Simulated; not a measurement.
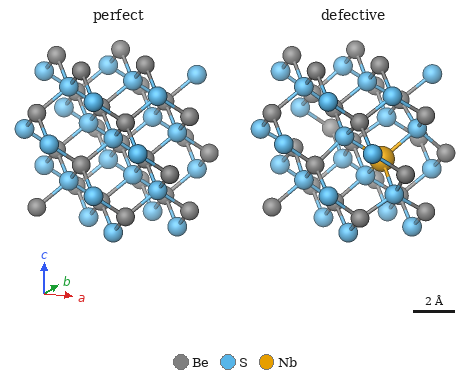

Left: perfect BeS. Right: the same region with a pair of point defects, after relaxing the atoms in a supercell of 64 sites. The picture is a ball-and-stick view of the atoms within 5.3 Å of one point, seen slightly off an axis.

The calculation used DFT, PBEsol, PAW, plane waves. Settings: plane-wave cutoff 420 eV; k-point mesh 1 × 1 × 1; mesh shifted by (0.25, 0.25, 0.25); collinear spin. Fermi-Dirac smearing of 0.01 eV. The axes drawn are those of the host's conventional cell.

Question: Which defect is it?

Answer: A beryllium atom is replaced by niobium and a sulfur atom is taken out (a vacancy), the two sites 4.0 Å apart.

The charge state of the cell is 0.

Question: How does the lattice respond?

Answer: In the host the Be atom has 4 S at 2.09 Å; the Nb atom ends with 4 S at 2.35 to 2.36 Å. Around the empty S site the host had 4 Be at 2.09 Å; after relaxation the nearest atoms are 4 Be at 1.88 to 1.96 Å. Of the host's atoms, a sulfur atom moves furthest from its site, by 0.32 Å. The Nb atom itself moves about 0.09 Å from where it was put, the exact value depending on how a shift of the host is counted. The cell's net moment is 1.00 μB.

The PBEsol relaxation behind this (63 atoms in its input) took 15 s (wall time) on one NVIDIA GB300 GPU, with 8 threads of Arm Neoverse V2. The command was `dft run in.yaml --threads 8 --pin off --max-ram 118750MiB --runs-dir r --events-out ev --progress --plain --backend cuda --devices 0,`. The machine was shared, and the program was a development build.
